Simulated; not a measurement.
# What a change does: single-point calculation on Si₂C

System: Si₂C (P-3m1, 6 atoms in the cell).
Method of the first run: DFT PBE, scalar-relativistic, plane waves, PAW, no spin polarisation.

The structure was made by a generator, so it may or may not be a known phase. Text and figures count atoms from 1; the logs count them from 0 in places.

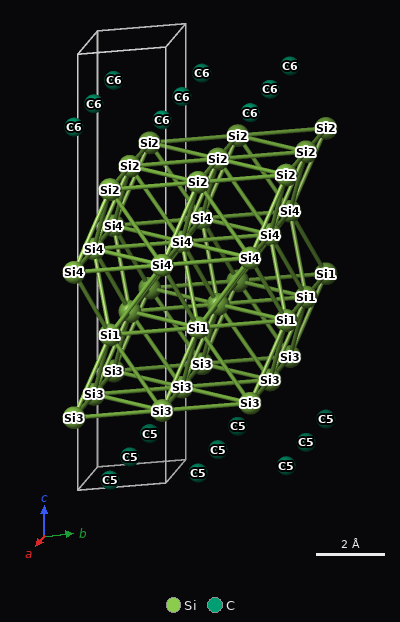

Fig. 1: The structure as given in the input (ball-and-stick view of the cell of the calculation, repeated 3 × 3 × 1, seen slightly off an axis; atoms are numbered from 1 in the order of the input). An atom can appear more than once, as a periodic image.

### Input, the first run
```yaml
crystal:
  lattice:
    - [2.73447704, 0.0, 0.0]
    - [-1.36723852, 2.36812658, 0.0]
    - [0.0, 0.0, 13.34432775]
  atoms:
    - { symbol: Si, position: [0.33333333, 0.66666667, 0.41666667] }
    - { symbol: Si, position: [0.33333333, 0.66666667, 0.75] }
    - { symbol: Si, position: [0.66666667, 0.33333333, 0.25] }
    - { symbol: Si, position: [0.66666667, 0.33333333, 0.58333333] }
    - { symbol: C, position: [0.33333333, 0.66666667, 0.08333333] }
    - { symbol: C, position: [0.66666667, 0.33333333, 0.91666667] }
basis:
  ecutwfc: 420
kpoints:
  mp_grid: { grid: [6, 6, 2] }
hamiltonian:
  xc: pbe
scf:
  occupations: { method: gaussian, width: 0.1 }
  lower_state_search: "off"
output:
  forces: true
  stress: true
  eigenvalues: true
```

Launched with:
```bash
dft run input.yaml --threads 1 --pin off --max-ram 2560MiB --backend cpu --events-out ev --progress --plain --runs-dir out
```

Hardware: 1 thread of Intel Xeon @ 2.50GHz (Skylake/Cascade Lake), 189 GiB of memory available, shared host.

### Output, shortened to warnings, some set-up lines, iterations and results (the first run)
```
Basis set: ecut = 420 eV, 1707 PW (Γ), exchange–correlation on 40×40×180 points (8 copies of the dense FFT grid, shifted against one another)
Symmetry: 12 space group operations
k-points: 14 of 72
Initial density: superposition of atomic densities (neutral atoms: chi_scale 0, normalization atom), corrected by the library's trained network
[...]
SCF iter   1: F=—  HF=-3032.263632 eV  |F-HF|=—  |Δ(HF+E_count)|=         —  Δρ=5.25e-3  dr2=3.36e-1  ethr=1.77e-3  ⟨swp⟩=6.5  Hψ=3359  notcnv=0  defer=18
SCF iter   2: F=—  HF=-3032.264933 eV  |F-HF|=—  |Δ(HF+E_count)|=   1.30e-3  Δρ=5.09e-3  dr2=3.24e-1  ethr=1.40e-3  ⟨swp⟩=1.0  Hψ=448  notcnv=0  defer=19
SCF iter   3: F=—  HF=-3032.255989 eV  |F-HF|=—  |Δ(HF+E_count)|=   8.94e-3  Δρ=1.85e-3  dr2=3.34e-3  ethr=1.35e-3  ⟨swp⟩=1.0  Hψ=264  notcnv=0  defer=20
SCF iter   4: F=—  HF=-3032.255636 eV  |F-HF|=—  |Δ(HF+E_count)|=   3.53e-4  Δρ=9.54e-4  dr2=4.45e-3  ethr=1.39e-5  ⟨swp⟩=2.4  Hψ=387  notcnv=0  defer=22
SCF iter   5: F=—  HF=-3032.255573 eV  |F-HF|=—  |Δ(HF+E_count)|=   6.32e-5  Δρ=2.49e-4  dr2=1.50e-4  ethr=1.39e-5  ⟨swp⟩=1.0  Hψ=264  notcnv=0  defer=22
SCF iter   6: F=—  HF=-3032.255577 eV  |F-HF|=—  |Δ(HF+E_count)|=   4.56e-6  Δρ=8.28e-5  dr2=6.37e-6  ethr=6.27e-7  ⟨swp⟩=1.0  Hψ=264  notcnv=0  defer=22
SCF iter   7: F=—  HF=-3032.255541 eV  |F-HF|=—  |Δ(HF+E_count)|=   3.66e-5  Δρ=2.66e-5  dr2=5.69e-7  ethr=2.65e-8  ⟨swp⟩=2.4  Hψ=414  notcnv=0  defer=22
SCF iter   8: F=-3032.255541 eV  HF=-3032.255541 eV  |F-HF|=1.19e-9  |Δ(HF+E_count)|=   3.86e-7  Δρ=6.89e-6  dr2=3.06e-8  ethr=4.17e-10  ⟨swp⟩=9.9  Hψ=1859  notcnv=0
SCF 1 converged in 8 iterations: F = -3032.255541 eV  dr2 = 3.06e-8
SCF converged after 8 iterations
Free energy (F): -3032.255541 eV
Harris-Foulkes:  -3032.255541 eV  (|F-HF|=1.19e-9)
Internal energy: -3032.235867 eV  (E = F + TS)
E sigma→0 (E₀):  -3032.245704 eV
Entropy (-TS):   -0.019674 eV (-3.279 meV/atom)
Fermi energy:    7.917045 eV
--- Per-component energies (eV) ---
  E_band       = 60.423609
  E_kinetic    = 300.870118
  E_local      = -150.841619  (includes V_loc(G=0)·N_el)
  E_nonlocal   = 157.752137
  E_hartree    = 31.164512
  E_xc         = -308.732174
  E_vxc        = -295.062574  (∫ρ·V_xc dr)
  E_paw        = -2241.960904  (= ΣΔE_a)
  E_vpaw       = -14.623881  (= ΣTr[D̂ρ^β])
  E_aug_tail   = 0.000029  (compensation charges beyond the density's cutoff)
  E_ewald      = -820.487967
  E_smearing   = -0.019674  (= −TS)
  E_closure    = -0.000000  (closes the sum)
  Σ components = -3032.255541   (vs F -3032.255541, Δ=0.00e0)
--- Forces (eV/Å), atoms counted from 1 ---
  atom   1  Si     0.00000000    -0.00000000     0.11906266
  atom   2  Si    -0.00000000    -0.00000000     1.54875338
  atom   3  Si     0.00000000     0.00000000    -1.54875338
  atom   4  Si     0.00000000     0.00000000    -0.11906266
  atom   5  C     -0.00000000    -0.00000000     0.21846342
  atom   6  C      0.00000000     0.00000000    -0.21846342
  max |Σ_I F_I| component: 1.39e-16 eV/Å
--- Stress (GPa, compression-positive) ---
       -9.631604       0.000000       0.000000
        0.000000      -9.631604       0.000000
        0.000000       0.000000     -16.298909
  P = ⅓ Tr σ = -11.8540 GPa (-118.540 kbar)
```

The input of the second run differs as follows (lines with − go, lines with + come):
```diff
-    - { symbol: C, position: [0.33333333, 0.66666667, 0.08333333] }
-    - { symbol: C, position: [0.66666667, 0.33333333, 0.91666667] }
+    - { symbol: C, position: [0.33333333, 0.66666667, 0.08333333], spin: 1.0 }
+    - { symbol: C, position: [0.66666667, 0.33333333, 0.91666667], spin: 1.0 }
+  populations: true
+magnetization:
+  spin_polarized: true
```

How does the second run compare with the first run?

The energy is the same within 0.01 meV per atom. With spin allowed, the absolute moment of the cell comes to 0.00 μB. The SCF takes 23 iterations against 8. On the same kind of shared host the second run took about 3.9 times as long. The two runs start from different initial densities, which also moves the count.

### Output, shortened to warnings, some set-up lines, iterations and results (the second run)
```
WARN: the starting moments were not kept: the SCF closed with an absolute magnetisation of 3.8e-6 μB, where they sum to 2 μB in size (2 sites). That is at most 0.1 of that sum. Measured as dr2_m measures the in/out step, that magnetisation stands 7.7e-13 eV from none, at or under the dr2_threshold of 1.0e-7 eV: it is no larger than a step whose dr2_m would equal this threshold. The system may …
Basis set: ecut = 420 eV, 1707 PW (Γ), exchange–correlation on 40×40×180 points (8 copies of the dense FFT grid, shifted against one another)
Symmetry: 12 space group operations
k-points: 14 of 72
Initial density: superposition of atomic densities (chi_scale 0.1, normalization cell, long waves of neutral atoms (reshape's long-wave potential 2.66 eV rms, cloud 1.87 Å wide))
[...]
SCF iter   1: F=—  HF=-3032.299919 eV  |F-HF|=—  |Δ(HF+E_count)|=         —  Δρ=3.32e-2 (↑3.32e-2 ↓1.23e-2)  dr2=9.46e0  dr2_m=2.39e-1  M=0.632 μB ∫|m|=0.952 μB  β_m=0.30  …
SCF iter   2: F=—  HF=-3032.106056 eV  |F-HF|=—  |Δ(HF+E_count)|=   1.94e-1  Δρ=1.95e-2 (↑1.95e-2 ↓1.17e-2)  dr2=1.29e0  dr2_m=1.38e-1  M=0.538 μB ∫|m|=0.887 μB  β_m=0.30  …
SCF iter   3: F=—  HF=-3032.219401 eV  |F-HF|=—  |Δ(HF+E_count)|=   1.13e-1  Δρ=1.77e-2 (↑1.77e-2 ↓7.21e-3)  dr2=4.48e0  dr2_m=9.05e-2  M=0.519 μB ∫|m|=0.740 μB  β_m=0.30  …
SCF iter   4: F=—  HF=-3032.184956 eV  |F-HF|=—  |Δ(HF+E_count)|=   3.44e-2  Δρ=1.36e-2 (↑6.91e-3 ↓1.36e-2)  dr2=1.25e0  dr2_m=7.09e-2  M=0.386 μB ∫|m|=0.593 μB  β_m=0.30  …
SCF iter   5: F=—  HF=-3032.181286 eV  |F-HF|=—  |Δ(HF+E_count)|=   3.67e-3  Δρ=9.95e-3 (↑5.95e-3 ↓9.95e-3)  dr2=1.97e-1  dr2_m=4.82e-2  M=0.333 μB ∫|m|=0.501 μB  β_m=0.30  …
[... 14 lines ...]
SCF iter  20: F=-3032.255541 eV  HF=-3032.255541 eV  |F-HF|=3.99e-8  |Δ(HF+E_count)|=   4.12e-9  Δρ=1.88e-6 (↑1.88e-6 ↓1.75e-6)  dr2=4.45e-8  dr2_m=2.02e-9  M=0.000 μB …
SCF iter  21: F=-3032.255541 eV  HF=-3032.255541 eV  |F-HF|=1.29e-8  |Δ(HF+E_count)|=   2.56e-9  Δρ=8.03e-7 (↑8.03e-7 ↓7.48e-7)  dr2=1.36e-8  dr2_m=3.22e-10  M=0.000 μB …
SCF iter  22: F=-3032.255541 eV  HF=-3032.255541 eV  |F-HF|=3.41e-11  |Δ(HF+E_count)|=  2.73e-10  Δρ=1.79e-7 (↑1.79e-7 ↓1.78e-7)  dr2=3.65e-12  dr2_m=2.49e-11  M=0.000 μB …
SCF iter  23: F=-3032.255541 eV  HF=-3032.255541 eV  |F-HF|=2.18e-9  |Δ(HF+E_count)|=  1.24e-10  Δρ=2.17e-7 (↑1.84e-7 ↓2.17e-7)  dr2=2.22e-9  dr2_m=1.65e-12  M=0.000 μB …
SCF 1 converged in 23 iterations: F = -3032.255541 eV  dr2 = 2.22e-9
SCF converged after 23 iterations
Magnetization: 0.0000 μB (12.0000 up, 12.0000 down)
Absolute magnetization: 0.0000 μB (∫|ρ↑−ρ↓|, with the PAW one-centre terms)
Spin contamination: 0.0000 ħ² per cell (⟨S²⟩ above its minimum at these occupations)
Per-site moments (μB) at R_I (Å): [(3.024275710889722e-7, 1.1250648043414935), (6.00971082739258e-7, 1.125064849227659), (6.009710827403531e-7, 1.1250648492276591), (3.024275711029807e-7, 1.1250648043414935), (-3.406658527224755e-7, 1.1250648043414941), (-3.4066585271141427e-7, 1.1250648043414941)]
Free energy (F): -3032.255541 eV
Harris-Foulkes:  -3032.255541 eV  (|F-HF|=2.18e-9)
Internal energy: -3032.235867 eV  (E = F + TS)
E sigma→0 (E₀):  -3032.245704 eV
Entropy (-TS):   -0.019674 eV (-3.279 meV/atom)
Fermi energy:    7.917039 eV
--- Per-component energies (eV) ---
  E_band       = 60.423601
  E_kinetic    = 300.870448
  E_local      = -150.842166  (includes V_loc(G=0)·N_el)
  E_nonlocal   = 157.752194
  E_hartree    = 31.164757
  E_xc         = -308.732230
  E_vxc        = -295.062644  (∫ρ·V_xc dr)
  E_paw        = -2241.960932  (= ΣΔE_a)
  E_vpaw       = -14.623943  (= ΣTr[D̂ρ^β])
  E_aug_tail   = 0.000029  (compensation charges beyond the density's cutoff)
  E_ewald      = -820.487967
  E_smearing   = -0.019674  (= −TS)
  E_closure    = 0.000000  (closes the sum)
  Σ components = -3032.255541   (vs F -3032.255541, Δ=0.00e0)
--- Forces (eV/Å), atoms counted from 1 ---
  atom   1  Si    -0.00000000    -0.00000000     0.11899138
  atom   2  Si    -0.00000000    -0.00000000     1.54876654
  atom   3  Si     0.00000000     0.00000000    -1.54876654
  atom   4  Si    -0.00000000     0.00000000    -0.11899138
  atom   5  C      0.00000000    -0.00000000     0.21851688
  atom   6  C      0.00000000     0.00000000    -0.21851688
  max |Σ_I F_I| component: 1.48e-16 eV/Å
--- Stress (GPa, compression-positive) ---
       -9.631678      -0.000000       0.000000
       -0.000000      -9.631678       0.000000
        0.000000       0.000000     -16.298933
  P = ⅓ Tr σ = -11.8541 GPa (-118.541 kbar)
--- Löwdin populations: 6 sites ---
  site symbol       q [e]    m [muB]
     0     Si      3.9065     0.0000
     1     Si      3.7516     0.0000
     2     Si      3.7516     0.0000
     3     Si      3.9065     0.0000
     4      C      4.1395    -0.0000
     5      C      4.1395    -0.0000
  spilling = 0.016872 (of n_electrons = 24.000000)
```

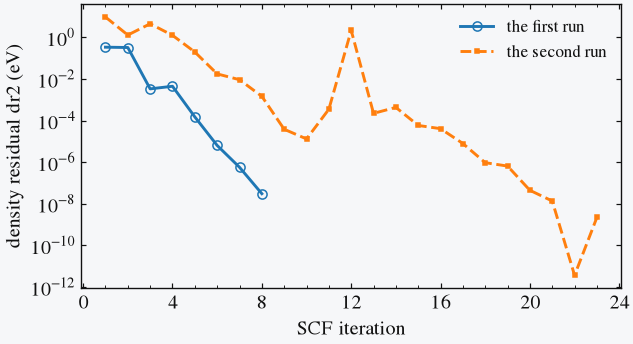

Fig. 2: Convergence of the two runs: density residual dr2 against the SCF iteration. The first run takes 8 iterations in all, and the second run takes 23.

### The two runs side by side

```tsv
quantity	the first run	the second run
outcome	converged	converged
free energy per atom (eV)	−505.3759	−505.3759
energy per atom, smearing taken to zero (eV)	−505.3743	−505.3743
gap on the mesh (eV)	0.00	0.00
pressure (GPa)	−11.85	−11.85
largest force (eV/Å)	1.549	1.549
SCF iterations	8	23
irreducible k-points	14	14
plane waves at Γ	1707	1707
net moment of the cell (μB)	–	0.00
absolute moment of the cell (μB)	–	0.00
wall time (shared host)	3.5 s	14 s
```

For both runs: The cell is under a tension of 11.9 GPa at this level, so it is not at its volume of zero pressure. For the second run: Warnings: starting moments were lost or changed.
